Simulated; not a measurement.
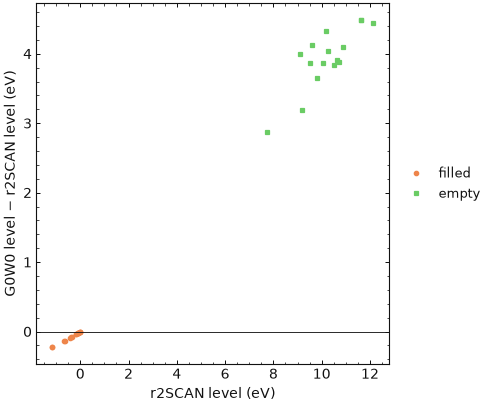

Change of each level from r2SCAN to G0W0 against its r2SCAN energy, both sets counted from their own valence top.

System: CsCl-type KF, space group Pm-3m (No. 221), 2 atoms in the cell, relaxed with r2SCAN; cubic a = 3.179 Å. Starting point: r2SCAN, built-in PAW set, no spin polarisation, no spin-orbit coupling, 4×4×4 k mesh, 500 eV cutoff, fixed occupations. Many-body step: G0W0 with empty bands 52, screening cutoff 80 eV and frequency treatment contour deformation.

> By how much does the gap open?

Over the k points that were corrected, the smallest gap goes from 7.72 eV in r2SCAN (M to Γ) to 10.60 eV in G0W0 (M to Γ), a change of +2.88 eV (+37 %).

> What are the quasiparticle weights at the band edges?

The quasiparticle weight (renormalisation factor) lies between 0.81 and 0.90 for the top filled and first empty levels.

> Is the correction a rigid shift of the empty levels?

Counted from the valence top, the lowest empty level moves by +2.88 eV at Γ, +3.86 eV at M and +4.32 eV at X; over the 8 points that were corrected the shifts run from +2.88 to +4.48 eV: a spread of 1.60 eV on a mean of 3.82 eV, so one scissor shift doesn't describe this level. Only two empty levels a point were corrected, so a higher one could drop under them. The top filled level also moves against the valence top, by −0.23 eV at R.

| k point | r2SCAN direct gap (eV) | G0W0 direct gap (eV) |
| --- | --- | --- |
| Γ | 7.75 | 10.64 |
| M | 9.50 | 13.36 |
| X | 10.37 | 14.73 |

The k mesh is coarse (spacing up to 0.49 Å⁻¹), so the values aren't converged. The PAW data sets were made with another functional. The usual form of KF is rocksalt. Bands, cutoffs and mesh are finite, so these values aren't at the basis limit.

Cost: the run behind this (2 atoms in its input) took 4.5 s on 2 threads of Arm Neoverse V1, with a peak memory of 0.3 GiB. Launch command: `dft run input.yaml --threads 2 --pin off --max-ram 3686MiB --backend cpu --events-out ev --progress --plain --runs-dir out`. The host was shared with other jobs. The program was a development build.
